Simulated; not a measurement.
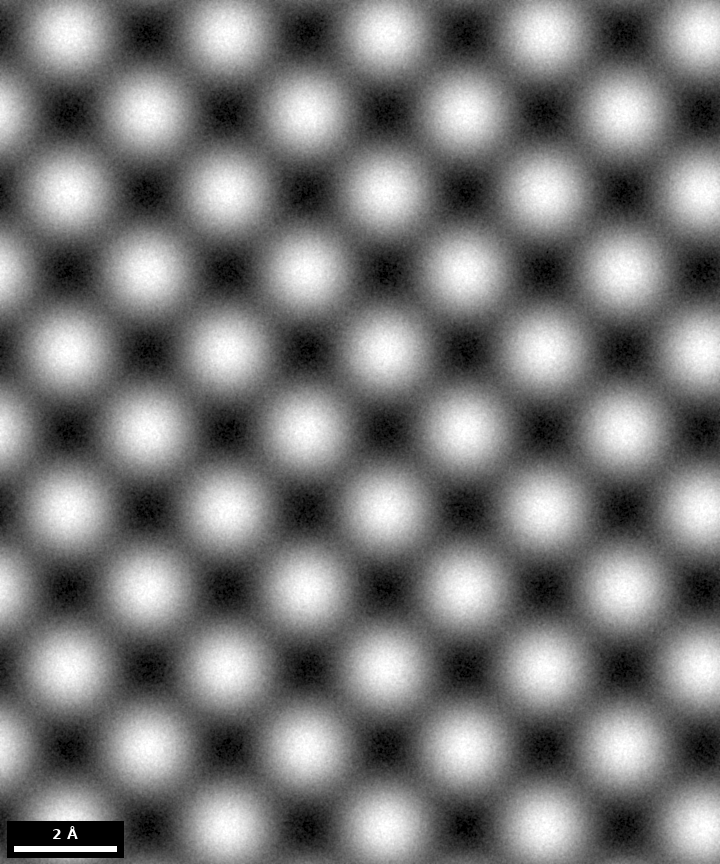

Z-contrast image of LaGa₂. Simulation: incoherent imaging, intensity Z^1.7 per atom, probe width 1.30 Å, thin sample. The probe carries 15 % of its weight in a tail 2.5 times as wide. The display is stretched by a gamma of 0.65; percentages refer to the linear signal. Shot noise was added.

**Give the net of the columns and its spacings.**

The pattern repeats on a square net with a repeat of 2.2 Å.

**What is the plane group of the image?**

p4mm: fourfold points with mirror lines through them along the axes and the diagonals.

**How many columns does the smallest repeating cell hold, and how many levels of brightness?**

1 column in the primitive cell of 4.8 Å², all of one brightness.

The crystal is LaGa₂ (I4_1/amd, No. 141) seen along [001]. Atomic positions: the end point of a relaxation with DFT, PAW plane waves, r2scan; the starting structure was generated, so it need not be a known form of this composition.

Time and hardware: the run behind this (6 atoms in its input) took 3.5 min (wall time) on 2 threads (processor not recorded). Launch command: `dft run input.yaml --threads 2 --pin off --max-ram 3584MiB --backend cpu --events-out ev --progress --plain --runs-dir out`. The program was a development build.
